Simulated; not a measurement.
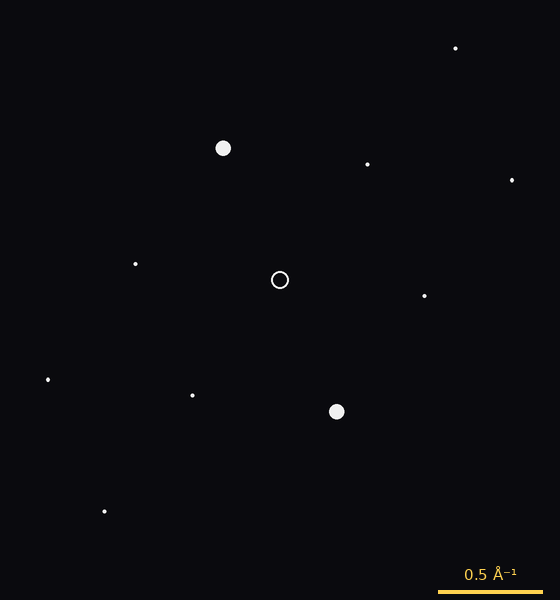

Kinematic zone-axis pattern, calculated for 80 keV electrons with B = 0.3 Å².

It belongs to Mo, space group R-3m (No. 166), a = 2.89 Å, c = 26.92 Å (hexagonal axes). Structure: the end point of a relaxation with DFT PBE, scalar-relativistic, plane waves, PAW; the starting structure was generated, so it need not be a known form of this composition.

Measure the pattern against the scale bar and name the zone.

Answer. The spots form a centred rectangular net (close to hexagonal) whose two shortest vectors correspond to d = 1.45 Å and 1.43 Å, 60.4° apart. They index as 2 -1 0 and 1 1 -3 (weak), so the zone axis is [121] (or an equivalent direction of <121>). The zones [001], [421] give nearly the same net, so geometry alone does not settle it; this pattern was computed for [121].

Which reflections of this zone are missing, and why?

Answer. The lattice centring (R) removes all reflections that break −h + k + l = 3n; reflections such as 3 -3 3, 3 0 -3 are allowed by the space group alone, but for these atoms absent or too weak to see.

Run time: the PBE cell relaxation behind this (4 atoms in its input) took 3.5 min of wall time on one thread (processor not recorded). The program was a development build.
